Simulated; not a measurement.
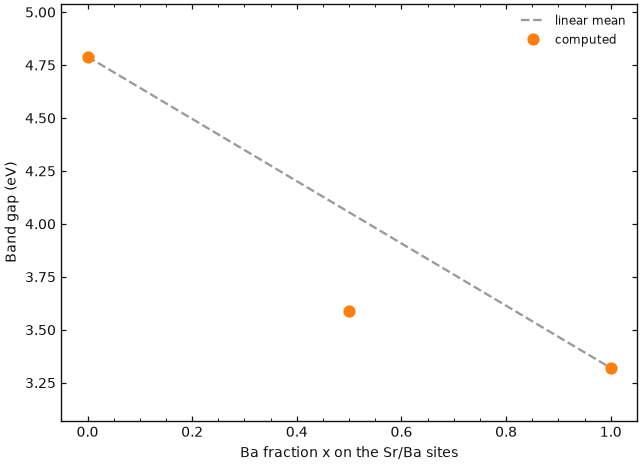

Band gap against composition for ordered alloys between SrO (x = 0) and BaO (x = 1) on the rocksalt lattice, each cell relaxed with r2SCAN. Gaps are the smallest over the k points computed, and direct or indirect in the zone of each ordered cell. Method: HSE06, built-in PAW set, no spin polarisation, no spin-orbit coupling.

How large is the bowing?

With b = (linear mean − gap)/[x(1 − x)], the cells give 1.9 eV for BaSrO₂ ([001] layers).

| cell | x | atoms | space group | volume (Å³/atom) | gap (eV) | kind |
| --- | --- | --- | --- | --- | --- | --- |
| SrO | 0.00 | 2 | Fm-3m | 17.17 | 4.79 | indirect |
| BaSrO₂ | 0.50 | 4 | P4/mmm ([001] layers) | 19.38 | 3.59 | nearly direct |
| BaO | 1.00 | 2 | Fm-3m | 21.30 | 3.32 | direct |

The end compounds differ in kind (SrO indirect, BaO direct), so a band edge changes place along the series and b mixes that crossover with true bowing. The end compounds differ by 7.4 % in lattice parameter (cube root of the volume). Small ordered cells aren't random alloys; their gaps depend on the ordering. The k mesh is thin for exact exchange. The PAW data sets were made with another functional. BaSrO₂: the cell was built by a generator and needn't be a form met in nature. BaO: spin-orbit coupling is left out, which matters for Ba.

Cost: 3 timed runs behind this (HSE06 single point; inputs of 2 to 4 atoms) needed 22 to 55 s of wall time each, on 2 threads of Arm Neoverse V2 (where recorded). Launch command: `dft run input.yaml --threads 2 --pin off --max-ram 2211MiB --backend cpu --events-out ev --progress --plain --runs-dir out`. Some hosts were shared with other jobs. The program was a development build.
